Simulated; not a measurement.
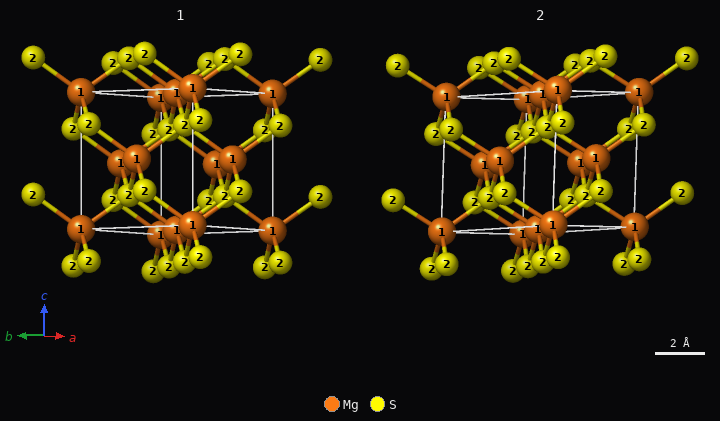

Two geometries of crystalline MgS (built on the zincblende type) at its r2SCAN-relaxed geometry: one is the relaxed structure, the other was perturbed away from it. Style: ball-and-stick. Shown: the conventional cell (4 times the calculation's cell), from a free direction. Lengths and directions refer to the drawn axes.

All numbers below come from DFT, r2SCAN, plane waves, PAW. (plane-wave cutoff 500 eV; k-point mesh 8 × 8 × 8; occupations fixed; no spin polarisation)

### Which is the distorted one, and what does the distortion cost?

Structure 2 is the perturbed one. The cell is strained by +3.0 % along [1 −1 1] and −4.0 % across it (volume −5.1 %). The atoms and the free axis were relaxed with r2SCAN under that strain, and this is a single point on that geometry. Some distances before and after: Mg–S 2.452 → 2.406 to 2.436 Å. The space group (tolerance 0.01 Å) goes from F-43m (No. 216) to R3m (No. 160). The energy rises by 26.8 meV per atom. Pressure: 0.0 GPa before, 3.3 GPa after. The principal stresses (compression positive) are 0.0 GPa along [1 −1 1] and 4.9 GPa across it. The forces stay under 0.01 eV/Å.

Cost: of two timed runs behind this (r2SCAN single point; inputs of 2 atoms), the shorter took 1.5 s of wall time and the longer 3 s, on 2 threads of AMD EPYC 7R13 (Zen 3). Launch command: `dft run input.yaml --threads 2 --pin off --max-ram 20275MiB --backend cpu --events-out ev --progress --plain --runs-dir out`. The hosts were shared, and the program was a development build.
